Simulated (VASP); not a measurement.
Single-point calculation, with input and output: AlGaN2 (part 1 of 2)

The run: single-point calculation of AlGaN2 (P1, 4 atoms in the cell). Method and program: DFT, PBEsol, plane waves, PAW (VASP 6.6.1).

The structure was built on a prototype by a generator; it need not be a known phase. It belongs to a series of runs on one base structure; here: strained and displaced.

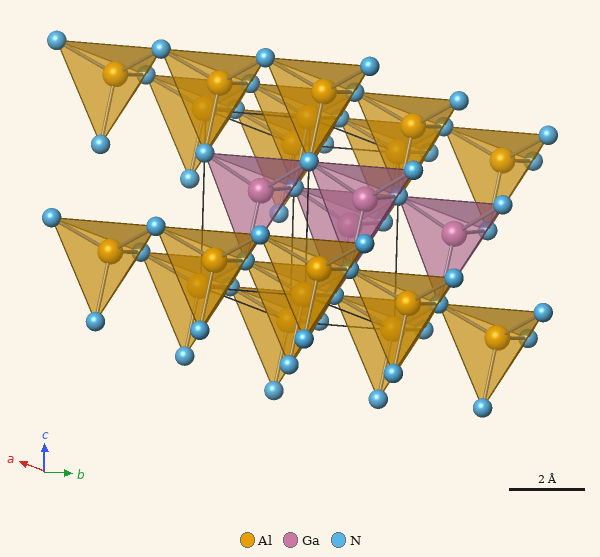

The structure as given in the input (polyhedral view of the reduced cell, repeated 2 × 2 × 1, seen at an oblique angle; polyhedra are completed across the faces of the cell).

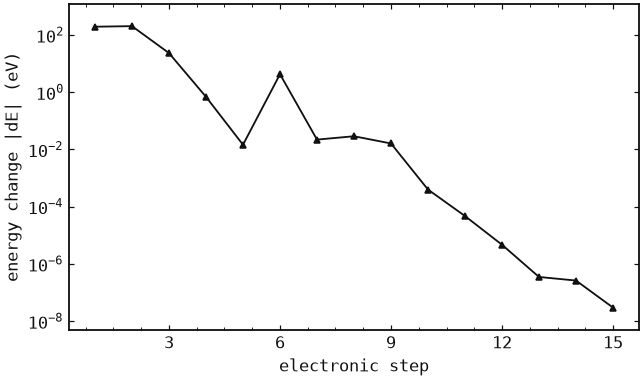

Convergence of the self-consistent field: energy change |dE| against the electronic step. It takes 15 electronic steps. The density is held fixed in the first few steps, and dE rises again when its update begins.

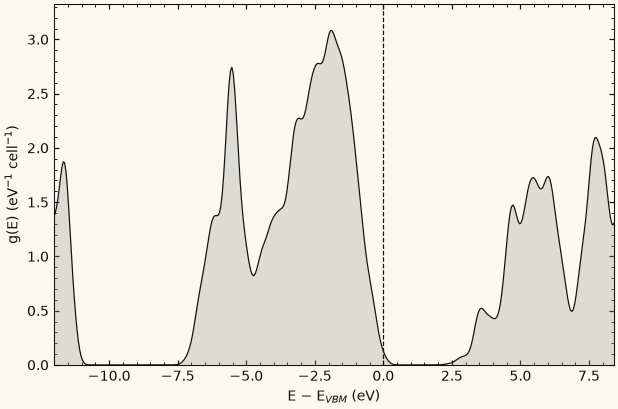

Density of states (the curve is built from the levels of the k mesh with Gaussians 0.4 eV wide, which also blur the band edges), with energies from the valence-band top. There is a gap of 2.40 eV on the k-point mesh. Small ripples come from the finite k-point mesh.

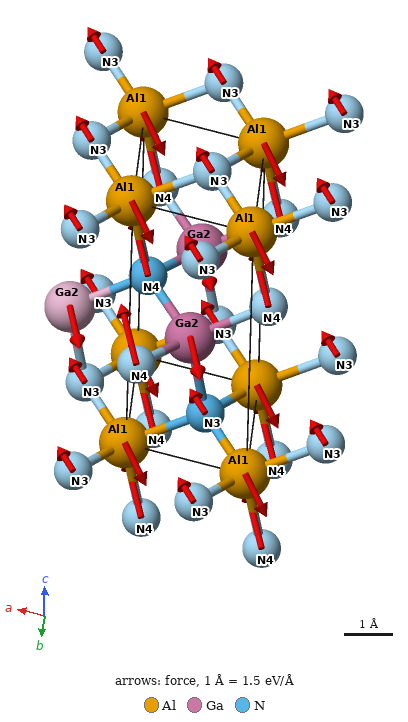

Forces on the atoms as red arrows (ball-and-stick view of the reduced cell, seen at an oblique angle; neighbours outside the cell are drawn fainter; atoms are numbered from 1 in the order of the input). The largest act on N4 (2.14 eV/Å); Ga2 (1.84 eV/Å); Al1 (1.53 eV/Å); N3 (1.04 eV/Å). The geometry is not a stationary point of this energy.

These pictures come from the run below.

### INCAR
```
ENCUT = 520.000000
SIGMA = 0.020000
EDIFF = 1.00e-07
GGA = PS
PREC = Accurate
IBRION = -1
ISIF = 2
ISMEAR = -1
NBANDS = 21
NELM = 120
NSW = 0
LASPH = .TRUE.
LCHARG = .TRUE.
LELF = .TRUE.
LWAVE = .FALSE.
LREAL = .FALSE.
```

### KPOINTS
```
KPOINTS created by Atomic Simulation Environment
0
Gamma
8 8 8
0 0 0
```

### POSCAR
```
Al Ga N
 1.0000000000000000
     1.6368000000000000    0.9228000000000000    5.2454000000000001
    -1.4617000000000000    0.9445000000000000    5.1879999999999997
     0.1063000000000000   -1.7558000000000000    5.1970000000000001
 Al  Ga  N
   1   1   2
Cartesian
  1.6072603400000001  0.8935491900000000  5.2618199600000013
  0.0749344300000001  0.0611160400000000  7.7858944399999999
  0.0970697499999999  0.0348360000000000  5.7934854399999995
  0.2727263800000001  0.0926435500000000 13.6671602399999994
```

Command:
```bash
mpirun -np 1 vasp_std
```

### OSZICAR
```
N       E                     dE             d eps       ncg     rms          rms(c)
DAV:   1     0.192167185729E+03    0.19217E+03   -0.12274E+04 11570   0.181E+03
DAV:   2    -0.899576290305E+01   -0.20116E+03   -0.18818E+03 12129   0.440E+02
DAV:   3    -0.320149167056E+02   -0.23019E+02   -0.22728E+02 12824   0.115E+02
DAV:   4    -0.326958447004E+02   -0.68093E+00   -0.67976E+00 13412   0.213E+01
DAV:   5    -0.327102407549E+02   -0.14396E-01   -0.14394E-01 12876   0.294E+00    0.112E+01
DAV:   6    -0.285100518313E+02    0.42002E+01   -0.12533E+01 15955   0.489E+01    0.377E+00
DAV:   7    -0.285318372533E+02   -0.21785E-01   -0.10512E+00 11280   0.809E+00    0.274E+00
DAV:   8    -0.285032959348E+02    0.28541E-01   -0.17059E-01 15775   0.449E+00    0.110E+00
DAV:   9    -0.284873433569E+02    0.15953E-01   -0.46291E-02 15977   0.335E+00    0.317E-01
DAV:  10    -0.284877344683E+02   -0.39111E-03   -0.58314E-03 12470   0.524E-01    0.751E-02
DAV:  11    -0.284877808551E+02   -0.46387E-04   -0.15604E-04 16668   0.200E-01    0.255E-02
DAV:  12    -0.284877854574E+02   -0.46023E-05   -0.26503E-05 12855   0.661E-02    0.133E-02
DAV:  13    -0.284877858017E+02   -0.34432E-06   -0.26698E-06 15579   0.154E-02    0.821E-03
DAV:  14    -0.284877855435E+02    0.25825E-06   -0.10456E-06 14854   0.136E-02    0.269E-03
DAV:  15    -0.284877855142E+02    0.29289E-07   -0.14023E-07  7797   0.290E-03
   1 F= -.28487786E+02 E0= -.28487786E+02  d E =-.299026E-11
```

### Parts of OUTCAR
```
k-points           NKPTS =    260   k-points in BZ     NKDIM =    260   number of bands    NBANDS=     21

   NELECT =      26.0000    total number of electrons

   dimension x,y,z NGX =    42 NGY =   42 NGZ =   42
   dimension x,y,z NGXF=    84 NGYF=   84 NGZF=   84

  energy-cutoff  :      520.00
  volume of cell :       43.40
      direct lattice vectors                 reciprocal lattice vectors
     1.636800000  0.922800000  5.245400000     0.322999014  0.187747238  0.056823514
    -1.461700000  0.944500000  5.188000000    -0.322722691  0.183160076  0.068481409
     0.106300000 -1.755800000  5.197000000    -0.003843315 -0.372338625  0.066703172

 k-points in reciprocal lattice and weights: KPOINTS created by Atomic Simulation Env
   0.00000000  0.00000000  0.00000000       0.002
   0.12500000  0.00000000  0.00000000       0.004
   0.25000000  0.00000000  0.00000000       0.004
   0.37500000 -0.00000000  0.00000000       0.004
   0.50000000  0.00000000  0.00000000       0.002
  -0.00000000  0.12500000  0.00000000       0.004
   0.12500000  0.12500000 -0.00000000       0.004
   0.25000000  0.12500000 -0.00000000       0.004
   0.37500000  0.12500000  0.00000000       0.004
   0.50000000  0.12500000  0.00000000       0.004
  -0.37500000  0.12500000 -0.00000000       0.004
  -0.25000000  0.12500000  0.00000000       0.004
  -0.12500000  0.12500000 -0.00000000       0.004
  -0.00000000  0.25000000  0.00000000       0.004
   0.12500000  0.25000000  0.00000000       0.004
   0.25000000  0.25000000 -0.00000000       0.004
   0.37500000  0.25000000  0.00000000       0.004
   0.50000000  0.25000000 -0.00000000       0.004
  -0.37500000  0.25000000 -0.00000000       0.004
  -0.25000000  0.25000000 -0.00000000       0.004
  -0.12500000  0.25000000  0.00000000       0.004
   0.00000000  0.37500000 -0.00000000       0.004
   0.12500000  0.37500000  0.00000000       0.004
   0.25000000  0.37500000  0.00000000       0.004
   0.37500000  0.37500000  0.00000000       0.004
   0.50000000  0.37500000  0.00000000       0.004
  -0.37500000  0.37500000 -0.00000000       0.004
  -0.25000000  0.37500000  0.00000000       0.004
  -0.12500000  0.37500000  0.00000000       0.004
  -0.00000000  0.50000000  0.00000000       0.002
   0.12500000  0.50000000  0.00000000       0.004
   0.25000000  0.50000000  0.00000000       0.004
   0.37500000  0.50000000  0.00000000       0.004
   0.50000000  0.50000000 -0.00000000       0.002
   0.00000000  0.00000000  0.12500000       0.004
   0.12500000  0.00000000  0.12500000       0.004
   0.25000000 -0.00000000  0.12500000       0.004
   0.37500000 -0.00000000  0.12500000       0.004
   0.50000000  0.00000000  0.12500000       0.004
  -0.37500000  0.00000000  0.12500000       0.004
  -0.25000000 -0.00000000  0.12500000       0.004
  -0.12500000  0.00000000  0.12500000       0.004
   0.00000000  0.12500000  0.12500000       0.004
   0.12500000  0.12500000  0.12500000       0.004
   0.25000000  0.12500000  0.12500000       0.004
   0.37500000  0.12500000  0.12500000       0.004
   0.50000000  0.12500000  0.12500000       0.004
  -0.37500000  0.12500000  0.12500000       0.004
  -0.25000000  0.12500000  0.12500000       0.004
  -0.12500000  0.12500000  0.12500000       0.004
  -0.00000000  0.25000000  0.12500000       0.004
   0.12500000  0.25000000  0.12500000       0.004
   0.25000000  0.25000000  0.12500000       0.004
   0.37500000  0.25000000  0.12500000       0.004
   0.50000000  0.25000000  0.12500000       0.004
  -0.37500000  0.25000000  0.12500000       0.004
  -0.25000000  0.25000000  0.12500000       0.004
  -0.12500000  0.25000000  0.12500000       0.004
   0.00000000  0.37500000  0.12500000       0.004
   0.12500000  0.37500000  0.12500000       0.004
   0.25000000  0.37500000  0.12500000       0.004
   0.37500000  0.37500000  0.12500000       0.004
   0.50000000  0.37500000  0.12500000       0.004
  -0.37500000  0.37500000  0.12500000       0.004
  -0.25000000  0.37500000  0.12500000       0.004
  -0.12500000  0.37500000  0.12500000       0.004
   0.00000000  0.50000000  0.12500000       0.004
   0.12500000  0.50000000  0.12500000       0.004
   0.25000000  0.50000000  0.12500000       0.004
   0.37500000  0.50000000  0.12500000       0.004
   0.50000000  0.50000000  0.12500000       0.004
  -0.37500000  0.50000000  0.12500000       0.004
  -0.25000000  0.50000000  0.12500000       0.004
  -0.12500000  0.50000000  0.12500000       0.004
   0.00000000 -0.37500000  0.12500000       0.004
   0.12500000 -0.37500000  0.12500000       0.004
   0.25000000 -0.37500000  0.12500000       0.004
   0.37500000 -0.37500000  0.12500000       0.004
   0.50000000 -0.37500000  0.12500000       0.004
  -0.37500000 -0.37500000  0.12500000       0.004
  -0.25000000 -0.37500000  0.12500000       0.004
  -0.12500000 -0.37500000  0.12500000       0.004
  -0.00000000 -0.25000000  0.12500000       0.004
   0.12500000 -0.25000000  0.12500000       0.004
   0.25000000 -0.25000000  0.12500000       0.004
   0.37500000 -0.25000000  0.12500000       0.004
   0.50000000 -0.25000000  0.12500000       0.004
  -0.37500000 -0.25000000  0.12500000       0.004
  -0.25000000 -0.25000000  0.12500000       0.004
  -0.12500000 -0.25000000  0.12500000       0.004
  -0.00000000 -0.12500000  0.12500000       0.004
   0.12500000 -0.12500000  0.12500000       0.004
   0.25000000 -0.12500000  0.12500000       0.004
   0.37500000 -0.12500000  0.12500000       0.004
   0.50000000 -0.12500000  0.12500000       0.004
  -0.37500000 -0.12500000  0.12500000       0.004
  -0.25000000 -0.12500000  0.12500000       0.004
  -0.12500000 -0.12500000  0.12500000       0.004
   0.00000000  0.00000000  0.25000000       0.004
   0.12500000 -0.00000000  0.25000000       0.004
   0.25000000  0.00000000  0.25000000       0.004
   0.37500000 -0.00000000  0.25000000       0.004
   0.50000000 -0.00000000  0.25000000       0.004
  -0.37500000  0.00000000  0.25000000       0.004
  -0.25000000  0.00000000  0.25000000       0.004
  -0.12500000  0.00000000  0.25000000       0.004
   0.00000000  0.12500000  0.25000000       0.004
   0.12500000  0.12500000  0.25000000       0.004
   0.25000000  0.12500000  0.25000000       0.004
   0.37500000  0.12500000  0.25000000       0.004
   0.50000000  0.12500000  0.25000000       0.004
  -0.37500000  0.12500000  0.25000000       0.004
  -0.25000000  0.12500000  0.25000000       0.004
  -0.12500000  0.12500000  0.25000000       0.004
   0.00000000  0.25000000  0.25000000       0.004
   0.12500000  0.25000000  0.25000000       0.004
   0.25000000  0.25000000  0.25000000       0.004
   0.37500000  0.25000000  0.25000000       0.004
   0.50000000  0.25000000  0.25000000       0.004
  -0.37500000  0.25000000  0.25000000       0.004
  -0.25000000  0.25000000  0.25000000       0.004
  -0.12500000  0.25000000  0.25000000       0.004
  -0.00000000  0.37500000  0.25000000       0.004
   0.12500000  0.37500000  0.25000000       0.004
   0.25000000  0.37500000  0.25000000       0.004
   0.37500000  0.37500000  0.25000000       0.004
   0.50000000  0.37500000  0.25000000       0.004
  -0.37500000  0.37500000  0.25000000       0.004
  -0.25000000  0.37500000  0.25000000       0.004
  -0.12500000  0.37500000  0.25000000       0.004
  -0.00000000  0.50000000  0.25000000       0.004
   0.12500000  0.50000000  0.25000000       0.004
   0.25000000  0.50000000  0.25000000       0.004
   0.37500000  0.50000000  0.25000000       0.004
   0.50000000  0.50000000  0.25000000       0.004
  -0.37500000  0.50000000  0.25000000       0.004
  -0.25000000  0.50000000  0.25000000       0.004
  -0.12500000  0.50000000  0.25000000       0.004
   0.00000000 -0.37500000  0.25000000       0.004
   0.12500000 -0.37500000  0.25000000       0.004
   0.25000000 -0.37500000  0.25000000       0.004
   0.37500000 -0.37500000  0.25000000       0.004
   0.50000000 -0.37500000  0.25000000       0.004
  -0.37500000 -0.37500000  0.25000000       0.004
  -0.25000000 -0.37500000  0.25000000       0.004
  -0.12500000 -0.37500000  0.25000000       0.004
  -0.00000000 -0.25000000  0.25000000       0.004
   0.12500000 -0.25000000  0.25000000       0.004
   0.25000000 -0.25000000  0.25000000       0.004
   0.37500000 -0.25000000  0.25000000       0.004
   0.50000000 -0.25000000  0.25000000       0.004
  -0.37500000 -0.25000000  0.25000000       0.004
  -0.25000000 -0.25000000  0.25000000       0.004
  -0.12500000 -0.25000000  0.25000000       0.004
  -0.00000000 -0.12500000  0.25000000       0.004
   0.12500000 -0.12500000  0.25000000       0.004
   0.25000000 -0.12500000  0.25000000       0.004
   0.37500000 -0.12500000  0.25000000       0.004
   0.50000000 -0.12500000  0.25000000       0.004
  -0.37500000 -0.12500000  0.25000000       0.004
```

The PBEsol single point behind this (4 atoms in its input) took 12 min of wall time on one MPI rank of Intel Xeon Platinum 8488C. The host was shared with other jobs.
